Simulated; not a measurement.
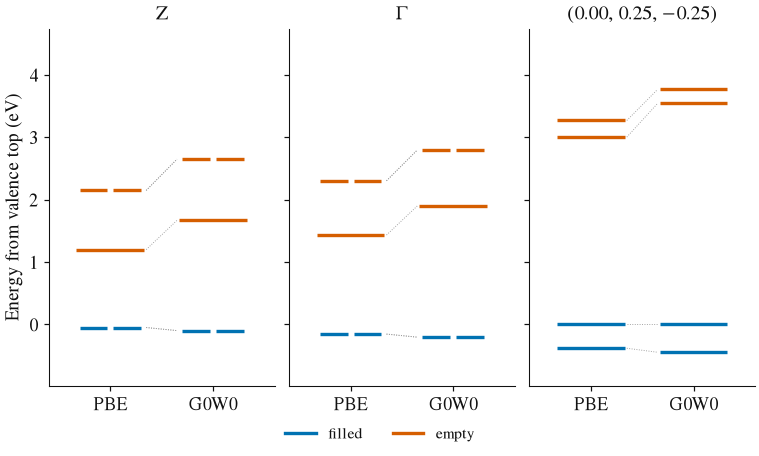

Levels at Z, Γ and (0.00, 0.25, −0.25) in PBE and in G0W0, each set counted from its own valence top. Degenerate partners of corrected states are drawn at the same energy at named points, and can be missing at the others. In reduced coordinates of the cell that was run, Z is (0.5, 0.5, 0.5).

System: KBiTe₂, space group R-3m, 4 atoms in the primitive cell, relaxed with r2SCAN; a = 4.566 Å, c = 24.759 Å (hexagonal axes). Starting point: PBE, built-in PAW set, no spin polarisation, no spin-orbit coupling, 4×4×4 k mesh, 420 eV cutoff, fixed occupations. Many-body step: G0W0 with empty bands 242, screening cutoff 80 eV and frequency treatment contour deformation.

What does G0W0 do to the gap?

Answer. Over the k points that were corrected, the smallest gap goes from 1.20 eV in PBE ((0.00, 0.25, −0.25) to Z) to 1.67 eV in G0W0 ((0.00, 0.25, −0.25) to Z), a change of +0.47 eV (+39 %).

What are the quasiparticle weights at the band edges?

Answer. The quasiparticle weight (renormalisation factor) lies between 0.72 and 0.76 for the top filled and first empty levels.

Is the correction a rigid shift of the empty levels?

Answer. Counted from the valence top, the lowest empty level moves by +0.47 eV at Z, +0.47 eV at Γ and +0.54 eV at (0.00, 0.25, −0.25); over the 13 points that were corrected the shifts run from +0.44 to +0.54 eV: a spread of 0.10 eV on a mean of 0.48 eV, so one scissor shift describes this level only roughly. Only two empty levels a point were corrected, so a higher one could drop under them.

```
            k point  PBE direct gap (eV)  G0W0 direct gap (eV)
                  Z                 1.25                  1.77
                  Γ                 1.59                  2.10
(0.00, 0.25, −0.25)                 3.00                  3.54
```

Spin-orbit coupling is left out, which matters for Bi and Te. The k mesh is thin for GW. The cell was built by a generator and needn't be a form met in nature. Bands, cutoffs and mesh are finite, so these values aren't at the basis limit.

The run behind this (4 atoms in its input) needed 3.8 min on 2 threads of Intel Xeon Platinum 8488C (Sapphire Rapids), with a peak memory of 0.88 GiB. Launch command: `dft run input.yaml --threads 2 --pin off --max-ram 3686MiB --backend cpu --events-out ev --progress --plain --runs-dir out`. The host was shared, and the program was a development build.
